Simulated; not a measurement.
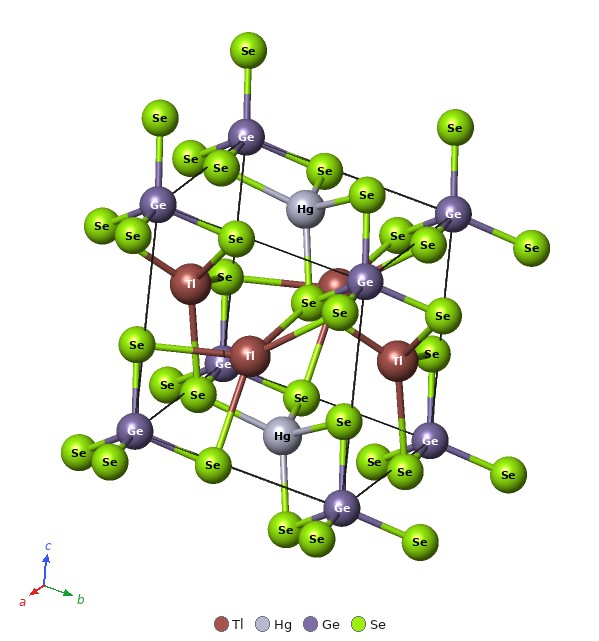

An orthographic ball-and-stick view of the structure, slightly off an axis. The simulation cell is outlined; an atom on or near a face, edge or corner is repeated at each equivalent position. Some atoms of the next cells are drawn as well.

```
CELL_PARAMETERS angstrom
-3.98488 3.98488 3.36451
3.98488 -3.98488 3.36451
3.98488 3.98488 -3.36451
ATOMIC_POSITIONS crystal
Tl 0.50000 0.00000 0.50000
Tl 0.00000 0.50000 0.50000
Hg 0.50000 0.50000 0.00000
Ge 0.00000 0.00000 0.00000
Se 0.94972 0.94972 0.34988
Se 0.05028 0.40016 0.00000
Se 0.59984 0.59984 0.65012
Se 0.40016 0.05028 0.00000
```

Electronic-structure method: DFT, PAW plane waves, r2SCAN. Parameters: a kinetic-energy cutoff of 500 eV, a 5×5×5 k-point grid, Gaussian smearing of 0.023 eV, no spin polarisation.

> How are the electrons shared out in a Bader analysis?

Tl +0.57 e; Hg +0.42 e; Ge +0.92 e; Se -0.62 e.

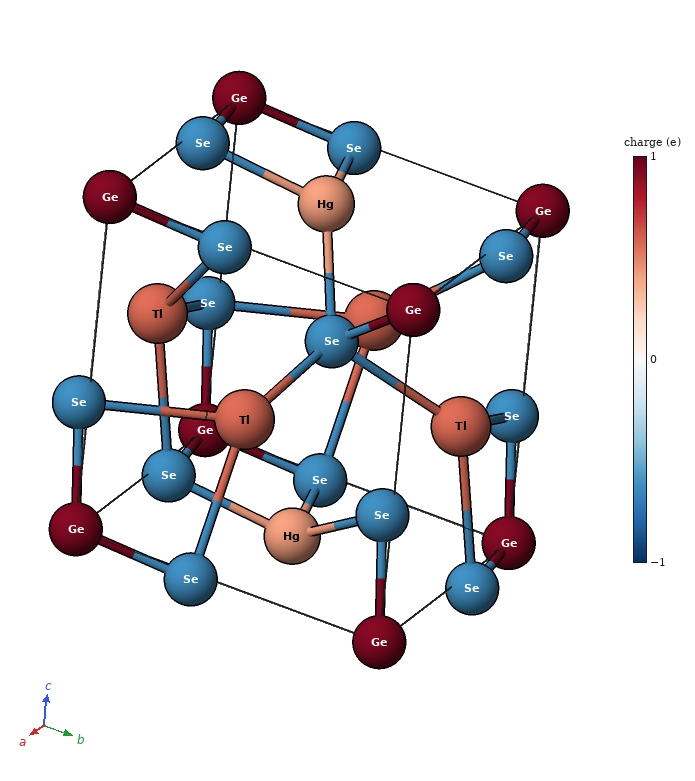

The atoms coloured by those charges.

Where the cell comes from: a generated cell, made by putting these elements into a known structure type (the compound may or may not exist in this form). No relaxation was applied. The program was used for an electronic-structure calculation on it.

Time and hardware: the run behind this (8 atoms in its input) took 2.6 min on one thread (processor not recorded). The program was a development build.
